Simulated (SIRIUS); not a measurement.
## Energy of CuO along an even scaling of the cell

System: CuO (F-43m, 2 atoms in the cell).
Method: Kohn-Sham DFT of a periodic cell, PBE, dojo-sr-pbe-0.4.1-standard, no spin polarisation (SIRIUS 7.10.0).

The 7 runs differ only in the geometry, by an even scaling of the cell at fixed fractional positions. The structure was built on a prototype by a generator; it need not be a known phase.

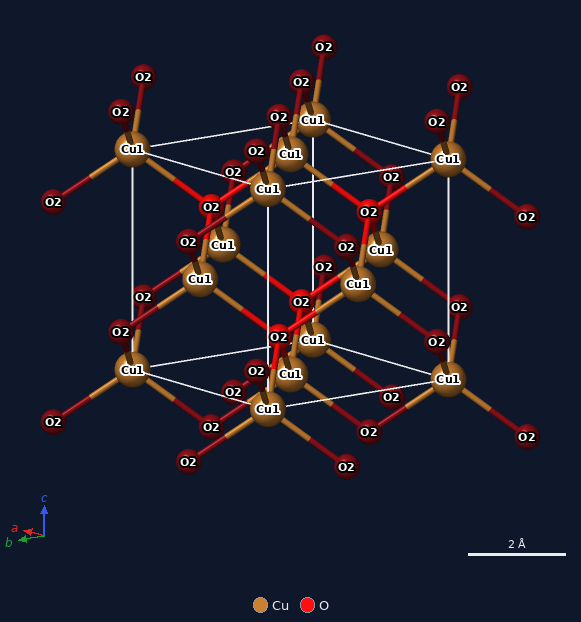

Figure 1. The structure of run 4 (ball-and-stick view of the cell 4 times as large as that of the calculation, set on its symmetry axes, seen at an oblique angle; neighbours outside the cell are drawn fainter; atoms are numbered from 1 in the order of the input).

**Input of run 4**
```
{
  "control": {
    "processing_unit": "cpu",
    "verbosity": 2,
    "num_bands_to_print": 20,
    "print_forces": true,
    "print_stress": true
  },
  "parameters": {
    "electronic_structure_method": "pseudopotential",
    "xc_functionals": ["XC_GGA_X_PBE", "XC_GGA_C_PBE"],
    "gk_cutoff": 9.6,
    "pw_cutoff": 19.2,
    "ngridk": [10, 10, 10],
    "shiftk": [0, 0, 0],
    "smearing": "fermi_dirac",
    "smearing_width": 0.0018374661,
    "num_bands": 20,
    "num_mag_dims": 0,
    "num_dft_iter": 100,
    "energy_tol": 1e-08,
    "density_tol": 1e-06
  },
  "iterative_solver": {
    "type": "davidson",
    "min_tolerance": 1e-09,
    "tolerance_scale": [0.1, 0.25]
  },
  "mixer": {
    "type": "anderson",
    "beta": 0.7,
    "max_history": 8
  },
  "settings": {
    "tol_ne": 1e-10,
    "pseudo_grid_cutoff": 6.5
  },
  "unit_cell": {
    "lattice_vectors": [
      [0.0, 4.397870282488, 4.397870282488],
      [4.397870282488, 0.0, 4.397870282488],
      [4.397870282488, 4.397870282488, 0.0]
    ],
    "atom_coordinate_units": "lattice",
    "atom_types": ["Cu", "O"],
    "atom_files": {
      "Cu": "Cu.json",
      "O": "O.json"
    },
    "atoms": {
      "Cu": [
        [0.0, 0.0, 0.0]
      ],
      "O": [
        [0.25, 0.25, 0.25]
      ]
    }
  }
}
```

Command:
```bash
upf_to_json Cu.upf
upf_to_json O.upf
OMP_NUM_THREADS=1 sirius.scf --input=sirius.json --output=out.json --task=0
```

Lattice vectors (Å) and fractional positions of run 4:
```
   0.000000    2.327253    2.327253
   2.327253    0.000000    2.327253
   2.327253    2.327253    0.000000
Cu  0.000000  0.000000  0.000000
O   0.250000  0.250000  0.250000
```

Run 5 differs from it as follows:
```diff
-      [0.0, 4.397870282488, 4.397870282488],
-      [4.397870282488, 0.0, 4.397870282488],
-      [4.397870282488, 4.397870282488, 0.0]
+      [0.0, 4.426996100044, 4.426996100044],
+      [4.426996100044, 0.0, 4.426996100044],
+      [4.426996100044, 4.426996100044, 0.0]
```

**Results, with one run withheld**

| run | volume per atom (Å³) | free energy per atom, from the lowest run given (meV) | pressure (GPa) |
| --- | --- | --- | --- |
| 1 | 11.848 | 0.00 | −3.25 |
| 2 | 12.100 | 7.04 | −5.70 |
| 3 | 12.353 | 17.71 | −7.86 |
| 4 | 12.605 | 31.59 | −9.78 |
| 5 | 12.857 | ? | ? |
| 6 | 13.109 | 67.50 | −12.95 |
| 7 | 13.361 | 88.90 | −14.26 |

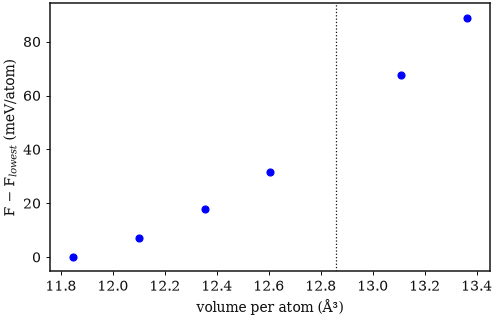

Figure 2. Free energy per atom of the runs given; the dotted line marks run 5.

Estimate the energy of run 5 from the others.

A cubic polynomial in V^(−2/3) (the Birch–Murnaghan form), fitted to the 6 runs given, misses them by at most 0.02 meV per atom. With x = V^(−2/3) − 0.18523 Å⁻², it reads F = 27.955 − 5904 x + 2.7672e+05 x² + 4.9171e+05 x³ (meV per atom). At run 5 it gives 48.29 meV per atom, and the run itself gives 48.29. The slope of the fit gives a pressure −dF/dV of −11.45 GPa there, and the run prints −11.46 GPa. The fit has no minimum inside this range.

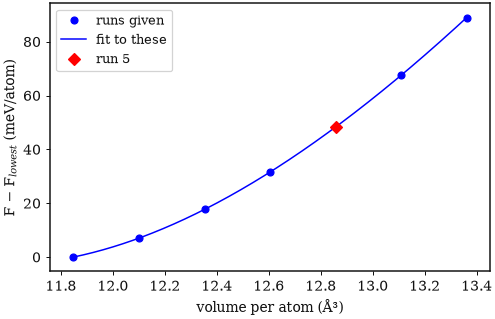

Figure 3. The fit and the withheld run.

**Some lines of the output (run 5)**
```
[...]
[find] Free energy (E-TS)             :    -206.09615697 (Ha),    -412.19231394 (Ry)
[find] Efermi                         :       0.30576336
[find] Total energy                   :    -206.09526821 (Ha),    -412.19053641 (Ry)
[find] Free energy (E-TS)             :    -206.09615725 (Ha),    -412.19231450 (Ry)
[find] Efermi                         :       0.30563214
[find] Total energy                   :    -206.09526815 (Ha),    -412.19053629 (Ry)
[find] Efermi                         :       0.30562438
[find] Total energy                   :    -206.09526826 (Ha),    -412.19053651 (Ry)
[find] Efermi                         :       0.30561600
[find] Total energy                   :    -206.09526819 (Ha),    -412.19053638 (Ry)
[find] Free energy (E-TS)             :    -206.09615725 (Ha),    -412.19231451 (Ry)
[find] Efermi                         :       0.30562392
[find] Total energy                   :    -206.09526819 (Ha),    -412.19053637 (Ry)
[find] Efermi                         :       0.30562431
```

Notes: The run has no spin polarisation, so a magnetic state may lie lower.

Timing: 7 timed runs behind this (PBE single point; inputs of 2 atoms) needed 55 to 77 s of wall time each (median 74 s), on one thread of Arm Neoverse V1. The hosts were shared, so the times are rough.
